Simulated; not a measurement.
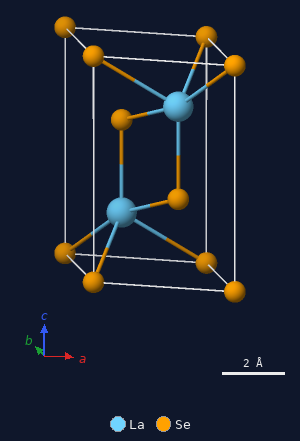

Lattice vibrations of crystalline La2Se3 (a generated structure), space group P-3m1 (No. 164), at the zone centre. Style: ball-and-stick. Shown: the cell of the calculation, slightly off an axis.

Computed with DFT PBE, scalar-relativistic, plane waves, PAW.

Input file:
```yaml
crystal:
  lattice:
    - [4.8494192419, 0.0, 0.0]
    - [-2.4247096209, 4.1997202571, 0.0]
    - [0.0, 0.0, 7.4793429237]
  atoms:
    - { symbol: La, position: [0.6666666667, 0.3333333333, 0.7623325058] }
    - { symbol: La, position: [0.3333333333, 0.6666666667, 0.2376674942] }
    - { symbol: Se, position: [0.6666666667, 0.3333333333, 0.3527402651] }
    - { symbol: Se, position: [0.3333333333, 0.6666666667, 0.6472597349] }
    - { symbol: Se, position: [0.0, 0.0, 0.0] }
basis:
  ecutwfc: 420
kpoints:
  mp_grid: { grid: [6, 6, 4] }
hamiltonian:
  xc: pbe
scf:
  occupations: { method: fixed }
output:
  eigenvalues: true
phonons:
  method: dfpt
  dielectric: true
  rigid_motions: translations
  eigenvectors: true
  qmesh: [2, 2, 1]
  temperatures: { t_max: 1000, t_step: 100 }
  qpath:
    path:
      - [[0.0, 0.0, 0.0], [0.5, 0.0, 0.0], [0.33333333, 0.33333333, 0.0], [0.0, 0.0, 0.0], [0.0, 0.0, 0.5], [0.5, 0.0, 0.5], [0.33333333, 0.33333333, 0.5], [0.0, 0.0, 0.5]]
      - [[0.5, 0.0, 0.5], [0.5, 0.0, 0.0]]
      - [[0.33333333, 0.33333333, 0.5], [0.33333333, 0.33333333, 0.0]]
    npoints: 8
```

Command:
```bash
dft run input.yaml --threads 1 --pin off --max-ram 2560MiB --backend cpu --events-out ev --progress --plain --runs-dir out
```

Frequencies are those without the non-analytic (LO–TO) term.

Which optical modes does it have, at what frequencies, and is it stable there?

The calculation's cell holds 5 atoms, so there are 12 optical modes, in 8 levels. The optical modes span 2E_g + 2E_u + 2A₂u + 2A₁g. No level is unstable.

```tsv
level	symmetry	frequency (cm⁻¹)	activity
1	E_g	63	Raman-active
2	E_u	87	infrared-active
3	A₂u	104	infrared-active
4	A₁g	111	Raman-active
5	A₁g	137	Raman-active
6	A₂u	139	infrared-active
7	E_u	158	infrared-active
8	E_g	168	Raman-active
```

The displacement patterns (one member of each degenerate set), 6 of the levels:

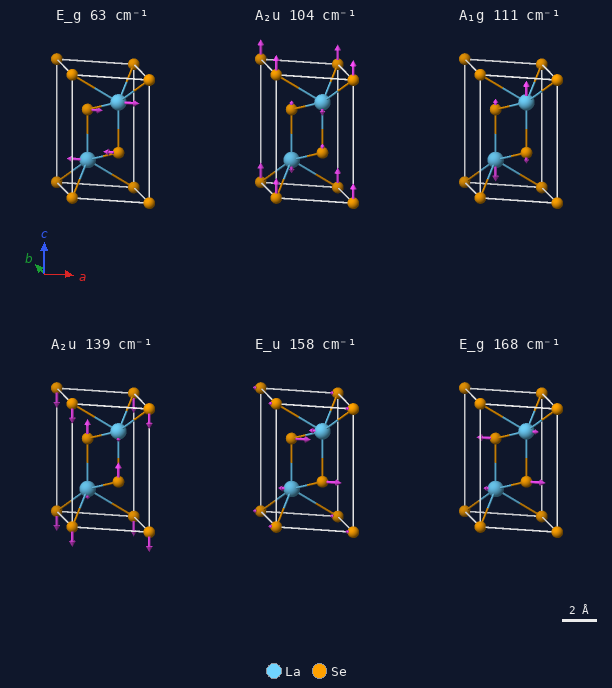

Run time: the PBE phonon run behind this took 13 min on one thread of Arm Neoverse V2, with a peak memory of 1.6 GiB. The host was shared, and the program was a development build.
